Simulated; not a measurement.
# Single-point calculation of EuO

System: EuO (Fm-3m, 2 atoms in the cell).
Method: DFT, PBE, plane waves, PAW, spin-polarised.

The structure was built on a prototype by a generator; it need not be a known phase. The run did not end well. Figures and captions count atoms from 1; the log counts them from 0 in places.

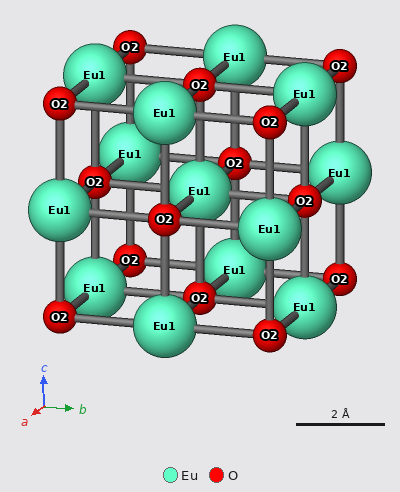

**Figure 1.** The structure as given in the input (ball-and-stick view of the cell 4 times as large as that of the calculation, set on its symmetry axes, seen slightly off an axis; atoms are numbered from 1 in the order of the input). Near neighbours in the crystal (not all of them lie inside the picture): Eu has 6 O at 2.53 Å; O has 6 Eu at 2.53 Å.

**The input**
```yaml
crystal:
  lattice:
    - [3.5788398331, 0.0, 0.0]
    - [-1.7894199165, 3.0993662115, 0.0]
    - [1.7894199165, 1.0331220705, 2.9221104874]
  atoms:
    - { symbol: Eu, position: [0.0, 0.5, 0.5], spin: 7.24 }
    - { symbol: O, position: [0.0, 0.0, 0.0] }
basis:
  ecutwfc: 420
kpoints:
  mp_grid: { grid: [12, 12, 12] }
hamiltonian:
  xc: pbe
scf:
  occupations: { method: gaussian, width: 0.1 }
  max_iter: 1
output:
  forces: true
  eigenvalues: true
  stress: true
magnetization:
  spin_polarized: true
```

Hardware: 4 threads of Intel Xeon @ 2.50GHz (Skylake/Cascade Lake), 189 GiB of memory available, shared host.

Launched with:
```bash
dft run input.yaml --threads 4 --pin off --max-ram 10240MiB --backend cpu --events-out ev --progress --plain --runs-dir out
```

**The program's output**
```
Warning: where an SCF of this run starts from atoms to list the orders of its open shells, Eu (site 0, from 0) starts with 6.32 μB on its 4f shell and 0.68 μB on its 5d shell, in the place of the 7.24 μB that the deck gives it: its open shells can hold no more by Hund's first rule. To start from spheres of the given moment, type scf.initial_density.shell_occupations: []
Engine: dft, x86_64-unknown-linux-gnu
Pseudopotentials: kind: paw
Pseudopotential: Eu, paw, valence charge 17, recommended cutoff 420 eV (normal), Eu.paw
Pseudopotential: O, paw, valence charge 6, recommended cutoff 420 eV (normal), O.paw
Functional definition: PBE
  parameter kappa = 0.804
  parameter beta = 0.06672455060314922
  exchange = pbe_x(kappa = kappa, mu = beta*pi^2/3)
  correlation = pbe_c(beta = beta)
Crystal: 2 atoms, lattice volume = 32.412 Å³
Basis set: ecut = 420 eV, 609 PW (Γ), exchange–correlation on 48×48×48 points (8 copies of the dense FFT grid, shifted against one another)
Bands: 20, of which v1, the nominal top of the filled ones, is band 12 counted from 1 (11 counted from 0)
Symmetry: 48 space group operations
Space group: Fm-3m (ITA 225), of the structure as read, at distance tolerance 3.2e-5 Å
Magnetic group: BNS 225.116 (UNI 1618), of the structure as read, at distance tolerance 3.2e-5 Å
k-points: 72 of 1728
Non-local potential: Eu, projectors of the file, l = 0: 3, l = 1: 2, l = 2: 2, l = 3: 3
Non-local potential: O, projectors of the file, l = 0: 2, l = 1: 2, l = 2: 1
PAW form: soft (Blöchl's): semilocal exchange-correlation on the pseudo side does not see the compensation charge
PAW one-centre angular grid: Eu, 590 points (default); XC on 64 Gauss nodes
PAW one-centre angular grid: O, 110 points (default); XC on 64 Gauss nodes
Initial density: superposition of atomic densities (chi_scale 0.1, normalization cell)
Starting moments: Σ|m| = 7.24 μB on 1 of 2 sites
Initial wavefunctions: pseudopotential atomic-orbital guess
Functional: x = pbe(κ = 0.804, μ = 0.2195149727645171), c = pbe(β = 0.06672455060314922)
SCF iter   1: F=—  HF=-9337.738330 eV  |F-HF|=—  |Δ(HF+E_count)|=         —  Δρ=6.80e-2 (↑6.39e-2 ↓6.80e-2)  dr2=5.72e0  dr2_m=2.16e-1  M=6.784 μB ∫|m|=6.856 μB  β_m=0.30  ethr=3.10e-3  ⟨swp⟩=5.4  Hψ=29361  notcnv=0
Mixer restart at iter 1: flushing history
preconditioner: auto → Kerker (q_TF=auto, 2.577 Å⁻¹)  [metal: Δε(μ)=0.018 eV  Ē_g=13.929 eV  σ=0.100 eV  W_gap=0.10  n_scr=14 (ndim 8)  ℏωp=29.9 eV  f_vac=0.000  D(μ)=4.92/eV (n_scr^D=64)]
spin=Collinear: Kerker preconditioning applied to the charge; magnetization (m = ρ↑ − ρ↓) channel mixes plain (no charge-response kernel on spin).
Error: did not converge after 1 iterations: dr2 = 5.72e0 (threshold 1.00e-7), under the density mixer `msr1`, which `scf.mixing.algorithm: auto` chose by the deck's other keys (type `scf.mixing.algorithm: msr1` to keep it); raise `scf.max_iter`, which need not help a stalled SCF, or adjust the mixing (`scf.mixing`) or, under a smearing, its width (`scf.occupations.width`, in either direction: another width is another result); this SCF holds its density and magnetisation to the symmetry operations that it keeps, and cannot end on a state that breaks one of them: if the state sought breaks one, re-run with `crystal.symmetry.detect: false`, without `crystal.symmetry.time_reversal: true`, on a non-collinear deck whose state breaks time reversal, with `crystal.symmetry.time_reversal: false` beside it (there exact exchange or a DFT+U term alone can polarise the run; a magnetic state wants starting moments), where the deck allows it (that run may end on another state, and need not converge either); the iterations of this SCF solved its open shells (`scf.mixing.spin_hold`): under `scf.lower_state_search: off` none does, but the run then seeks no lower state either and can end higher; this run sums exchange and correlation on more points than the dense box has (`basis.xc_grid`), where a deck that converges on the dense box may not converge: try another level (where the key is left out runs that use forces, runs that use the stress, dielectric runs by a finite field, finite-displacement phonons, runs of phonons.displacement_patterns under a GGA or a meta-GGA, phonons by method: dfpt, dielectric runs by the response, runs on support functions, runs on PAW files under a meta-GGA or a hybrid on one, runs at kind: all_electron or under a hybrid on a GGA, runs under a text's formulas of a gradient, and runs on PAW files that evaluate rPW86 or Becke's exchange or LYP's correlation can take a finer level, which can go by the root key accuracy; a number is taken as typed), or, where it is served, `1`, the dense box, on which forces and the stress change with where the atoms sit on the grid; a lower level also moves a field's Born charges, by the response (dielectric, § Limitations, in the input reference) or by a finite field; under a meta-GGA, try another mixer (`scf.mixing.algorithm: anderson` or `broyden`); mind that the stability of the state on which such a run converges can go unchecked at the default of `scf.lower_state_search`; see `basis.xc_grid`, Limitations — the other mixer that `auto` picks from is left to try (`scf.mixing.algorithm: broyden`); it can need more iterations, either can converge an SCF that the other leaves open, and the two can end on different states; the input reference at `scf.mixing.algorithm` says more, and from which start to try it
```

**Outcome**

| quantity | value |
| --- | --- |
| outcome | not converged |
| space group (tolerance 0.01 Å) | Fm-3m (225) |
| wall time | 2.1 s (CPU time 5.8 s) |
| peak memory | 0.35 GiB |

The input was spoiled on purpose: too few SCF iterations. The cap is below what the field needs. The run did not converge: “did not converge after 1 iterations: dr2 = 5.72e0 (threshold 1.00e-7), under the density mixer `msr1`, which `scf.mixing.algorithm: auto` chose by the deck's other keys (type `scf.mixing.algorithm: msr1` to keep it) …” Its last values are not results.
